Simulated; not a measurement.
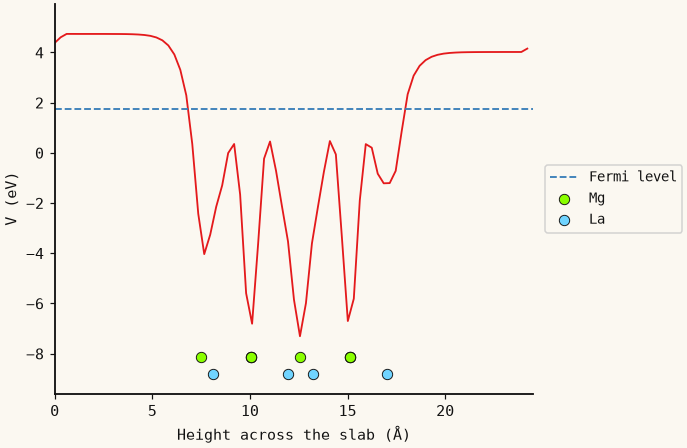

Plane-averaged electrostatic potential energy of an electron across the slab; circles at the bottom mark the heights of the atoms. System: a (111) slab cut from LaMg2 (Fd-3m), ended by La above and Mg below, 12 atoms in the cell. Method: DFT PBE, scalar-relativistic, plane waves, PAW, no spin polarisation, 6×6×1 k mesh.

The work function is 2.27 eV at the right face and 2.99 eV at the left. The vacuum level is 0.72 eV higher at the left than at the right, so the slab carries a dipole along its normal; the ramp in the vacuum, at or near the edge of the plot, is the dipole correction that keeps each side flat. The outermost atoms are 9.5 Å apart, which leaves 15.0 Å of vacuum in a cell 24.5 Å high.

The atoms aren't at rest in this cell (largest force 0.9 eV/Å), so the relaxed material can differ.

Time and hardware: the PBE single point behind this (12 atoms in its input) took 8.7 s on 4 threads of Intel Xeon Platinum 8375C (Ice Lake), with a peak memory of 1.3 GiB. The host was shared with other jobs. The program was a development build.
